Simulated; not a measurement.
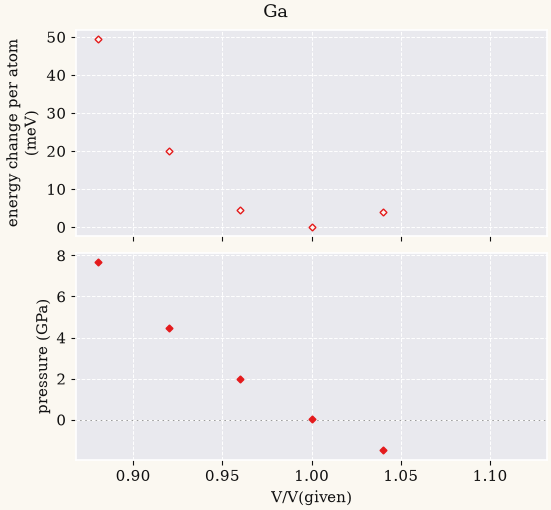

The figure shows the energy change per atom and pressure against V/V(given) for Ga, space group P6_3/mmc (No. 194).

The given structure:
```xyz
2
Lattice="3.0620 0.0000 0.0000 -1.5310 2.6518 0.0000 0.0000 0.0000 4.8319" Properties=species:S:1:pos:R:3 pbc="T T T"
Ga    0.0000    1.7679    1.2080
Ga    1.5310    0.8839    3.6240
```

Computed with an electronic-structure code: plane-wave DFT, scalar-relativistic PAW made under PBE with cores redone for the functional, no dispersion; the given relaxed cell is scaled uniformly, energy at zero smearing counts from the unscaled cell, pressure at the given Fermi-Dirac smearing is positive in compression. Level: revPBE, no spin polarisation.

- wave cutoff: 420 eV
- smearing width: 0.1 eV
- k mesh: 13×13×8

V(given) is 19.62 Å³/atom.

The points at V/V(given) 1.08 and 1.12 are left out of the plot. What values does the calculation give there?

```tsv
V/V(given)	energy change per atom (meV)	pressure (GPa)
1.08	14.49	-2.69
1.12	30.27	-3.63
```

Timing: 7 timed runs behind this (revPBE equation of state; inputs of 2 atoms) needed 1.8 to 2.8 s of wall time each (median 2.1 s), on 2 threads (processor not recorded). The program was a development build.
